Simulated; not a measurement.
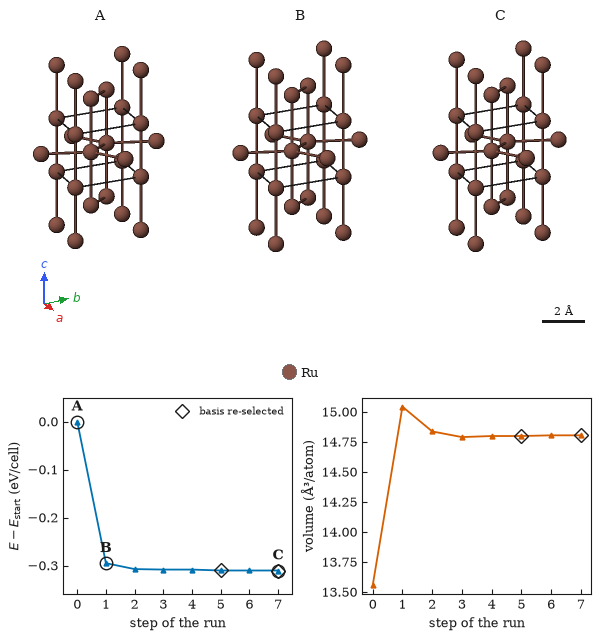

Frames of a relaxation of a crystal of Ru (a generated structure, set up in P6/mmm), marked on the history of the run. The picture is a ball-and-stick view of the cell of the calculation, seen slightly off an axis.

Phase: omega (AlB2-type).

All numbers below come from an electronic-structure code, DFT, BLYP, plane waves (420 eV) with PAW, scalar-relativistic. Settings: plane-wave cutoff 420 eV; k-point mesh 9 × 9 × 12; occupations fermi dirac; smearing width 0.1 eV; no spin polarisation; cell and atoms relaxed; force threshold 0.01 eV/Å; at most 60 steps.

Q: Describe the path.

A: No atom moves by more than 0.005 Å relative to the cell. Cell: a = b 4.247 → 4.332 Å (+2.0 %), c 2.603 → 2.733 Å (+5.0 %). Volume +9.2 %. Some distances before and after: Ru–Ru 2.603 → 2.733 Å, Ru–Ru 2.776 → 2.850 Å, Ru–Ru 2.452 → 2.501 Å. The space group stays P6/mmm (No. 191). After 5 accepted moves (7 points after the start) the energy has fallen by 0.310 eV per cell of the calculation. All forces vanish by symmetry, so only the cell relaxes. Pressure: 27.02 GPa at the start and 0.00 GPa at the end. At 2 points the geometry stayed and the basis and grid were re-selected for the new cell (energy shift of 1.9 meV per cell of the calculation at most each time). The run took 16 s on 2 threads of Intel(R) Xeon(R) Platinum 8488C (Sapphire Rapids), on a shared host, peak memory 0.45 GiB. Energy changes below include the shifts from bases selected anew. From step 0 to 1: volume +11.0 %, energy −0.295 eV per cell of the calculation. From step 1 to 7: volume −1.6 %, energy −15.3 meV per cell of the calculation.
